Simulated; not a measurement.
ZrO2: field-gradient calculation (part 1 of 2)

The run: field-gradient calculation of ZrO2 (Pca2₁, 12 atoms in the cell). Method and program: DFT, r2SCAN, plane-wave PAW, default files, scalar-relativistic, no spin polarisation.

It belongs to a series of runs on one base structure; here: functional r2SCAN at the relaxed positions.

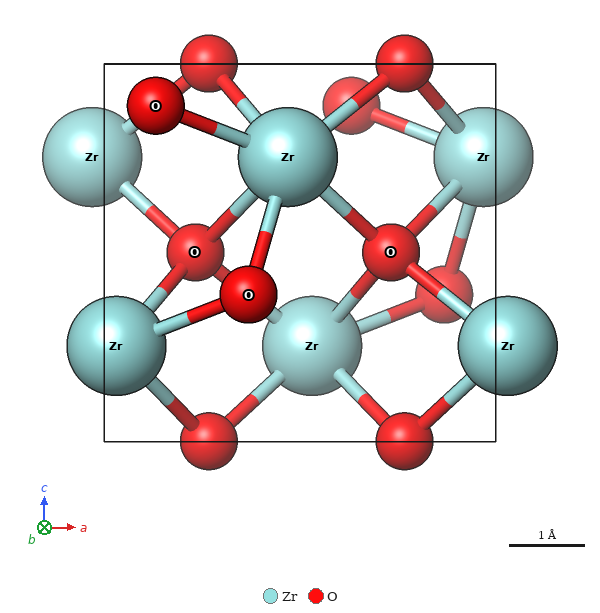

Figure 1. The structure (ball-and-stick view of the cell of the calculation, along the b axis). Near neighbours in the crystal (not all of them lie inside the picture): Zr has 7 O at 2.04 to 2.26 Å; O has 3 Zr at 2.04 to 2.16 Å; O has 4 Zr at 2.13 to 2.26 Å.

## Summary

| quantity | value |
| --- | --- |
| outcome | converged |
| space group (tolerance 0.01 Å) | Pca2₁ (29) |
| electrons treated | 96 |
| free energy | −21352.6992 eV |
| Fermi energy | 13.116 eV |
| gap on the k-point mesh | 4.43 eV |
| pressure | 1.87 GPa |
| field gradient V_zz (10²¹ V/m²) | Zr 4.49, Zr 4.49, Zr 4.49, Zr 4.49, O −2.62, O −2.62, O −2.62, O −2.62 (the first 8 of 12 sites) |
| largest force (length of the vector) | 0.043 eV/Å |
| hardware | 4 threads of AMD EPYC (Zen 5), 64 GiB of memory available, shared host |
| wall time | 12 s (CPU time 42 s) |
| peak memory | 1 GiB |

## Remarks

Warnings of the run: the field gradients leave out spin–orbit coupling.

## The input
```yaml
crystal:
  lattice:
    - [5.26, 0.0, 0.0]
    - [0.0, 5.068, 0.0]
    - [0.0, 0.0, 5.077]
  atoms:
    - { symbol: Zr, position: [0.9689835887, 0.7329407347, 0.7535321189] }
    - { symbol: Zr, position: [0.0310164113, 0.2670592653, 0.2535321189] }
    - { symbol: Zr, position: [0.4689835887, 0.2670592653, 0.7535321189] }
    - { symbol: Zr, position: [0.5310164113, 0.7329407347, 0.2535321189] }
    - { symbol: O, position: [0.6314853214, 0.9287070648, 0.8894090368] }
    - { symbol: O, position: [0.3685146786, 0.0712929352, 0.3894090368] }
    - { symbol: O, position: [0.1314853214, 0.0712929352, 0.8894090368] }
    - { symbol: O, position: [0.8685146786, 0.9287070648, 0.3894090368] }
    - { symbol: O, position: [0.7671666832, 0.4609649618, 0.0010588444] }
    - { symbol: O, position: [0.2328333168, 0.5390350382, 0.5010588444] }
    - { symbol: O, position: [0.2671666832, 0.5390350382, 0.0010588444] }
    - { symbol: O, position: [0.7328333168, 0.4609649618, 0.5010588444] }
kpoints:
  mp_grid: { grid: [6, 6, 6] }
scf:
  occupations: { method: fermi_dirac, width: 0.02 }
hamiltonian:
  xc: r2scan
  pseudopotentials: { kind: paw }
output:
  forces: true
  stress: true
  populations: true
  efg:
    quadrupole_moments_barn: { Zr: -0.176, O: -0.02558 }
    contact_densities: true
  write_density: true
  write_potential: true
  elf: true
  volumetric_format: npy
```

Command:
```bash
dft run input.yaml --threads 4 --pin off --max-ram 8192MiB --backend cpu --events-out ev --progress --plain --runs-dir out
```

## Output
```
Zr: output.efg is read without spin–orbit coupling, which moves field gradients at and beside such atoms by some per cent and up to a factor of two; PAW files take it under magnetization.noncollinear and magnetization.spin_orbit
Engine: dft, x86_64-unknown-linux-gnu
Pseudopotentials: kind: paw
Pseudopotential: Zr, paw, valence charge 12, recommended cutoff 500 eV (meta_gga), Zr.paw
Pseudopotential: O, paw, valence charge 6, recommended cutoff 500 eV (meta_gga), O.paw
Functional definition: r2SCAN
  parameter k0 = 0.174
  parameter k1 = 0.065
  parameter a1 = 4.9479
  exchange = r2scan_x(k0 = k0, k1 = k1, a1 = a1)
  correlation = r2scan_c
Crystal: 12 atoms, lattice volume = 135.341 Å³
Basis set: ecut = 500 eV, 3447 PW (Γ), exchange–correlation on 160×160×160 points (64 copies of the dense FFT grid, shifted against one another)
Bands: 60, of which v1, the nominal top of the filled ones, is band 48 counted from 1 (47 counted from 0)
Symmetry: 4 space group operations
Space group: Pca21 (ITA 29), of the structure as read, at distance tolerance 5.1e-5 Å
k-points: 64 of 216 (time reversal used)
Non-local potential: Zr, projectors of the file, l = 0: 3, l = 1: 2, l = 2: 2, l = 3: 2
Non-local potential: O, projectors of the file, l = 0: 2, l = 1: 2, l = 2: 1
PAW form: soft (Blöchl's): semilocal exchange-correlation on the pseudo side does not see the compensation charge
PAW frozen core: Zr, regenerated for the run's functional (the file was generated under x = pbe(κ = 0.804, μ = 0.2195149727645171), c = pbe(β = 0.06672455060314922))
PAW frozen core: O, regenerated for the run's functional (the file was generated under x = pbe(κ = 0.804, μ = 0.2195149727645171), c = pbe(β = 0.06672455060314922))
PAW one-centre angular grid: Zr, 590 points (default); XC on 160 Gauss nodes
PAW one-centre angular grid: O, 302 points (default); XC on 160 Gauss nodes
Initial density: superposition of atomic densities (neutral atoms: chi_scale 0, normalization atom), corrected by the library's trained network
Initial wavefunctions: pseudopotential atomic-orbital guess
Functional: x = r2scan, c = r2scan; τ floored in thin density (d = 2e-4 eV/Å³)
SCF iter   1: F=—  HF=-21352.478436 eV  |F-HF|=—  |Δ(HF+E_count)|=         —  Δρ=1.52e-2  dr2=3.82e-1  dr2_τ=7.55e-1  ethr=1.77e-3  ⟨swp⟩=6.0  Hψ=13539  notcnv=0  defer=1
preconditioner: auto → Resta (q_TF=auto, 2.577 Å⁻¹)  ε∞=3.8  [insulator: Δε(μ)=4.789 eV  Ē_g=17.811 eV  σ=0.020 eV  W_gap=1.00  n_scr=32 (ndim 8)  ℏωp=29.9 eV  f_vac=0.001  D(μ)=0.00/eV (n_scr^D=0)  ε∞_Penn≈3.8]
SCF iter   2: F=—  HF=-21352.700164 eV  |F-HF|=—  |Δ(HF+E_count)|=   2.22e-1  Δρ=6.86e-3  dr2=2.82e-2  dr2_τ=1.42e-2  ethr=3.98e-4  ⟨swp⟩=2.2  Hψ=6806  notcnv=0  defer=329
SCF iter   3: F=—  HF=-21352.699113 eV  |F-HF|=—  |Δ(HF+E_count)|=   1.05e-3  Δρ=2.93e-3  dr2=6.14e-3  dr2_τ=8.36e-4  ethr=2.94e-5  ⟨swp⟩=2.9  Hψ=7022  notcnv=0  defer=329
SCF iter   4: F=—  HF=-21352.699144 eV  |F-HF|=—  |Δ(HF+E_count)|=   3.08e-5  Δρ=6.48e-4  dr2=3.48e-4  dr2_τ=7.70e-5  ethr=6.39e-6  ⟨swp⟩=2.8  Hψ=6812  notcnv=0  defer=329
SCF iter   5: F=—  HF=-21352.699164 eV  |F-HF|=—  |Δ(HF+E_count)|=   2.01e-5  Δρ=2.12e-4  dr2=4.94e-5  dr2_τ=9.35e-6  ethr=3.63e-7  ⟨swp⟩=2.0  Hψ=5559  notcnv=0  defer=329
SCF iter   6: F=—  HF=-21352.699174 eV  |F-HF|=—  |Δ(HF+E_count)|=   9.79e-6  Δρ=5.25e-5  dr2=3.10e-6  dr2_τ=3.08e-7  ethr=5.15e-8  ⟨swp⟩=2.0  Hψ=5050  notcnv=0  defer=329
SCF iter   7: F=—  HF=-21352.699176 eV  |F-HF|=—  |Δ(HF+E_count)|=   1.74e-6  Δρ=1.34e-5  dr2=2.42e-7  dr2_τ=1.76e-8  ethr=3.23e-9  ⟨swp⟩=2.2  Hψ=6067  notcnv=0  defer=329
SCF iter   8: F=-21352.699176 eV  HF=-21352.699176 eV  |F-HF|=6.77e-10  |Δ(HF+E_count)|=   5.49e-9  Δρ=1.27e-6  dr2=2.05e-9  dr2_τ=3.43e-10  ethr=1.04e-10  ⟨swp⟩=15.8  Hψ=26253  notcnv=0
SCF 1 converged in 8 iterations: F = -21352.699176 eV  dr2 = 2.05e-9
  greatest PAW one-centre occupation: 0.991 electrons in one spin orbital (limit 2), on the Zr atom at site 3 (counted from 0), in its partial waves of l = 1
```

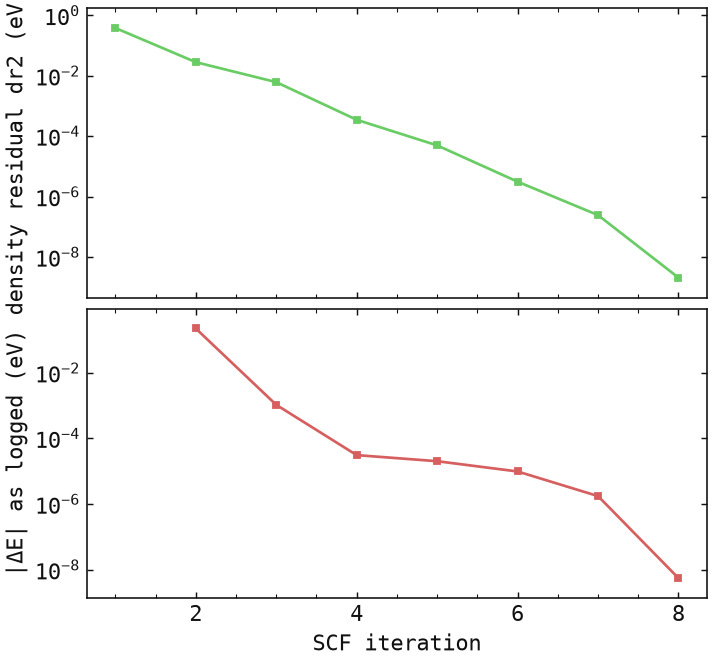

Figure 2. Convergence of the self-consistent field: density residual dr2 and size of the energy change against the SCF iteration. The residual falls at every step.

```
SCF converged after 8 iterations
Free energy (F): -21352.699176 eV
Harris-Foulkes:  -21352.699176 eV  (|F-HF|=6.77e-10)
Internal energy: -21352.699176 eV  (E = F + TS)
E sigma→0 (E₀):  -21352.699176 eV
Fermi energy:    13.115886 eV
--- Per-component energies (eV) ---
  E_band       = -375.051663
  E_kinetic    = 2758.145897
  E_local      = -4718.711683  (includes V_loc(G=0)·N_el)
  E_nonlocal   = 678.415906
  E_hartree    = 1560.213420
  E_xc         = -1222.218362
  E_vxc        = -1705.424690  (∫ρ·V_xc dr)
  E_paw        = -13158.629099  (= ΣΔE_a)
  E_vpaw       = -611.642999  (= ΣTr[D̂ρ^β])
  E_aug_tail   = 0.008039  (compensation charges beyond the density's cutoff)
  E_vtau       = 103.729674  (kinetic-family band-sum trace: ∫τ·v_τ [+ j·A + Jᵃ·Aᵃ] dr)
  E_ewald      = -7249.008799
  E_core_change = -0.914494  (= ΣΔE_core)
  E_smearing   = -0.000000  (= −TS)
  E_closure    = -0.000000  (closes the sum)
  Σ components = -21352.699176   (vs F -21352.699176, Δ=0.00e0)
--- Forces (eV/Å), atoms counted from 1 ---
  atom   1  Zr     0.01168398    -0.00377393    -0.04083224
  atom   2  Zr    -0.01168398     0.00377393    -0.04083224
  atom   3  Zr     0.01168398     0.00377393    -0.04083224
  atom   4  Zr    -0.01168398    -0.00377393    -0.04083224
  atom   5  O      0.00898503     0.00191719     0.00917050
  atom   6  O     -0.00898503    -0.00191719     0.00917050
  atom   7  O      0.00898503    -0.00191719     0.00917050
  atom   8  O     -0.00898503     0.00191719     0.00917050
  atom   9  O      0.00598737     0.02508973     0.03164469
  atom  10  O     -0.00598737    -0.02508973     0.03164469
  atom  11  O      0.00598737    -0.02508973     0.03164469
  atom  12  O     -0.00598737     0.02508973     0.03164469
  max |Σ_I F_I| component: 6.82e-5 eV/Å
--- Stress (GPa, compression-positive) ---
        2.250201       0.000000       0.000000
        0.000000       1.354989       0.000000
        0.000000       0.000000       2.010824
  P = ⅓ Tr σ = 1.8720 GPa (18.720 kbar)
--- PAW observables at the nuclei: V_zz in 10²¹ V/m², potentials from the cell's mean, atoms counted from 1 ---
  atom   1  Zr V_zz =    +4.492511   η = 0.8219   by run symmetry: allowed   C_q = -19.1186 MHz
            electrostatic potential = -5925.356110 V   contact ρ = 490169.146196 e/Å³
  atom   2  Zr V_zz =    +4.492511   η = 0.8219   by run symmetry: allowed   C_q = -19.1186 MHz
            electrostatic potential = -5925.356110 V   contact ρ = 490169.146196 e/Å³
  atom   3  Zr V_zz =    +4.492511   η = 0.8219   by run symmetry: allowed   C_q = -19.1186 MHz
            electrostatic potential = -5925.356110 V   contact ρ = 490169.146196 e/Å³
  atom   4  Zr V_zz =    +4.492511   η = 0.8219   by run symmetry: allowed   C_q = -19.1186 MHz
            electrostatic potential = -5925.356110 V   contact ρ = 490169.146196 e/Å³
  atom   5  O  V_zz =    -2.615576   η = 0.6647   by run symmetry: allowed   C_q = +1.6178 MHz
            electrostatic potential = -628.721618 V   contact ρ = 2151.684591 e/Å³
  atom   6  O  V_zz =    -2.615576   η = 0.6647   by run symmetry: allowed   C_q = +1.6178 MHz
            electrostatic potential = -628.721618 V   contact ρ = 2151.684591 e/Å³
  atom   7  O  V_zz =    -2.615576   η = 0.6647   by run symmetry: allowed   C_q = +1.6178 MHz
            electrostatic potential = -628.721618 V   contact ρ = 2151.684591 e/Å³
  atom   8  O  V_zz =    -2.615576   η = 0.6647   by run symmetry: allowed   C_q = +1.6178 MHz
            electrostatic potential = -628.721618 V   contact ρ = 2151.684591 e/Å³
  atom   9  O  V_zz =    +2.219652   η = 0.2236   by run symmetry: allowed   C_q = -1.3729 MHz
            electrostatic potential = -628.318098 V   contact ρ = 2151.343537 e/Å³
  atom  10  O  V_zz =    +2.219652   η = 0.2236   by run symmetry: allowed   C_q = -1.3729 MHz
            electrostatic potential = -628.318098 V   contact ρ = 2151.343537 e/Å³
  atom  11  O  V_zz =    +2.219652   η = 0.2236   by run symmetry: allowed   C_q = -1.3729 MHz
            electrostatic potential = -628.318098 V   contact ρ = 2151.343537 e/Å³
  atom  12  O  V_zz =    +2.219652   η = 0.2236   by run symmetry: allowed   C_q = -1.3729 MHz
            electrostatic potential = -628.318098 V   contact ρ = 2151.343537 e/Å³
--- Band table (eV; the first three rows and the last of 64) ---
  k-point 0: bands = ["-38.1401", "-38.0752", "-38.0741", "-38.0703", "-16.0838", "-16.0758", "-16.0584", "-15.6207", "-15.5189", "-15.4946", "-15.4895", "-15.4525", "-15.4313", "-15.3067", "-15.2842", "-15.2766", "-7.7996", "-6.7331", "-6.5667", "-6.5328", "-5.8090", "-5.7648", "-5.6802", "-5.4820", "5.7071", "5.8368", "5.9154", "6.2790", "6.4951", "6.5229", "7.8793", "7.9286", "7.9569", "8.1052", "8.4493", "8.5742", "8.8165", "8.9599", "9.0243", "9.3938", "9.4382", "9.7413", "9.8996", "10.0049", "10.1644", "10.6496", "10.8122", "10.9170", "15.8755", "15.8978", "16.0665", "16.3903", "16.4715", "16.7944", "16.8685", "17.2155", "17.3834", "17.8029", "17.9662", "18.0350"]
```
